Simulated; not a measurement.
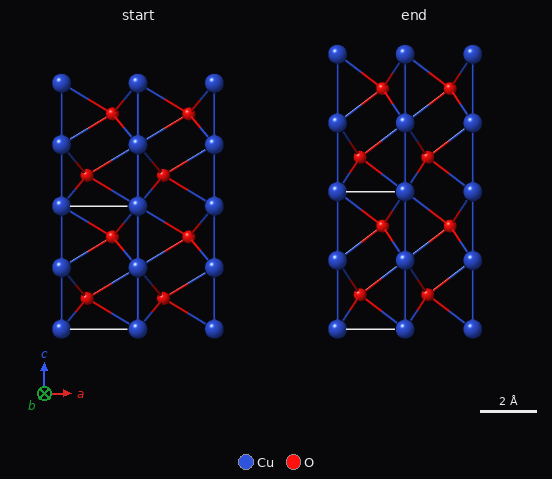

The structure of crystalline CuO (a generated structure, set up in P6_3/mmc) before (left) and after (right) a relaxation, at one scale.

The picture is a ball-and-stick view of the cell of the calculation, repeated 2 × 1 × 2 with one cell outlined, seen along the b axis.

The run lets cell and atoms move.

All numbers below come from an electronic-structure code, Kohn-Sham DFT of a periodic cell, PBEsol, built-in PAW.

Input
```yaml
crystal:
  lattice:
    - [3.1795331, 0.0, 0.0]
    - [-1.58976655, 2.75355644, 0.0]
    - [0.0, 0.0, 4.43149073]
  atoms:
    - { symbol: Cu, position: [0.0, 0.0, 0.0] }
    - { symbol: Cu, position: [0.0, 0.0, 0.5] }
    - { symbol: O, position: [0.3333333333, 0.6666666667, 0.25] }
    - { symbol: O, position: [0.6666666667, 0.3333333333, 0.75] }
hamiltonian:
  xc: pbesol
  pseudopotentials: { kind: paw }
kpoints:
  mp_grid: { grid: [10, 10, 6] }
scf:
  occupations: { method: fermi_dirac, width: 0.05 }
output:
  forces: true
  stress: true
  eigenvalues: true
relax:
  f_tol: 0.01
  max_steps: 40
  cell: { stress_tol: 0.05, p_target: 20.0 }
```

Launched with:
```bash
dft run input.yaml --threads 2 --pin off --max-ram 5632MiB --backend cpu --events-out ev --progress --plain --runs-dir out
```

**Describe what moved and what it gained.**

The atoms keep their places relative to the cell (all moves are under 0.005 Å). The volume changes by −12.5 %, with a = b 3.180 → 2.813 Å (−11.5 %), c 4.431 → 4.952 Å (+11.8 %). Among the contacts that change: Cu–Cu 2.216 → 2.476 Å, Cu–O 2.144 → 2.042 Å. Bond angles that change, for instance: Cu–O–Cu 62.2° → 74.6°, Cu–O–Cu 95.7° → 87.1°, Cu–O–Cu 129.3° → 133.1°. The space group stays P6_3/mmc (No. 194). The energy falls by 0.553 eV per cell of the calculation in 8 accepted moves (11 points after the start). With the target pressure of 20 GPa, the enthalpy E + pV changes by −1.160 eV per cell of the calculation. All forces vanish by symmetry, so only the cell relaxes. Pressure: −2.73 GPa at the start and 20.00 GPa at the end. The SCF was repeated 3 times at an unchanged geometry on a basis and grid sized afresh for the cell, which shifted the energy by 8.9 meV per cell of the calculation at most.

The PBEsol cell relaxation behind this (4 atoms in its input) took 23 s on 2 threads of Arm Neoverse V1, with a peak memory of 0.36 GiB. The host was shared with other jobs. The program was a development build.
